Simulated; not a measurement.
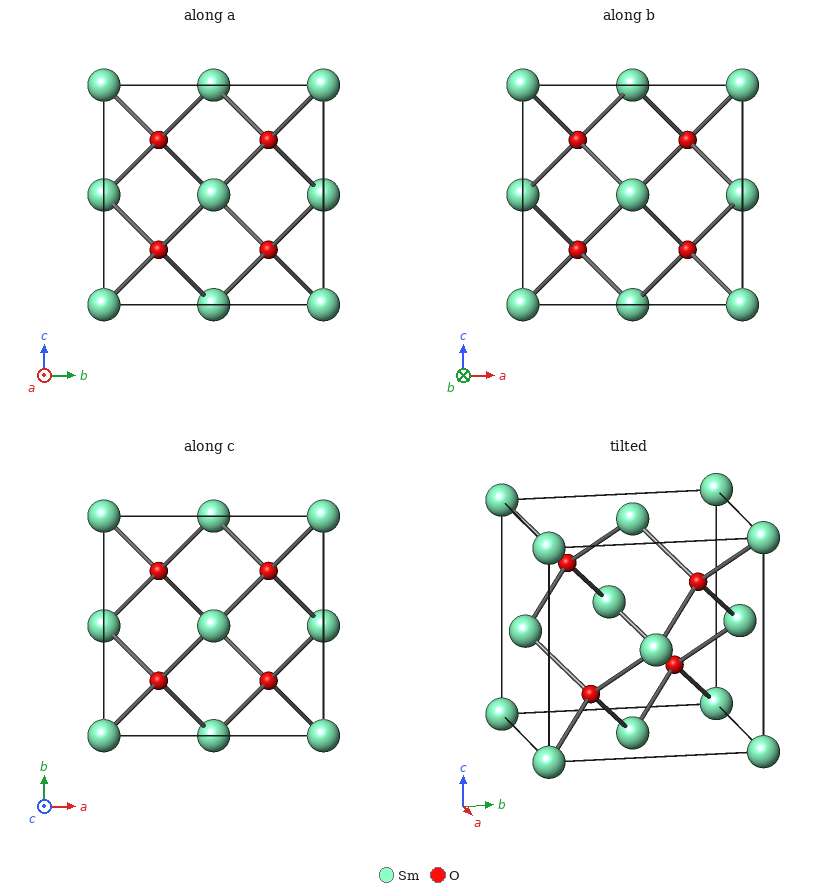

Shown here is a ball-and-stick view of the crystal, taken along the a axis, along the b axis, along the c axis and slightly off an axis. The wireframe shows the conventional unit cell.

Lattice parameters: a = 5.3605 Å, b = 5.3605 Å, c = 5.3605 Å, α = 90.000°, β = 90.000°, γ = 90.000°.

> Write down what is shown as a CIF with its space group and independent sites.

```cif
data_structure
_symmetry_space_group_name_H-M 'F -4 3 m'
_symmetry_Int_Tables_number 216
_cell_length_a 5.3605
_cell_length_b 5.3605
_cell_length_c 5.3605
_cell_angle_alpha 90.000
_cell_angle_beta 90.000
_cell_angle_gamma 90.000
_cell_volume 154.04
loop_
_atom_site_label
_atom_site_type_symbol
_atom_site_symmetry_multiplicity
_atom_site_Wyckoff_symbol
_atom_site_fract_x
_atom_site_fract_y
_atom_site_fract_z
_atom_site_occupancy
Sm1 Sm 4 a 0.0000 0.0000 0.0000 1
O1 O 4 d 0.2500 0.2500 0.7500 1
```

Origin of the cell: a structure type filled with these elements by a generator (whether the compound takes this form wasn't checked). The cell was then strained or its atoms displaced on purpose. It was run through an electronic-structure code as a DFT input.

Timing: the PBEsol single point behind this (2 atoms in its input) took 25 s of wall time on 4 threads (processor not recorded). Launch command: `dft run input.yaml --threads 4 --pin off --max-ram 4096MiB --backend cpu --events-out ev --progress --plain --runs-dir out`. The program was a development build.
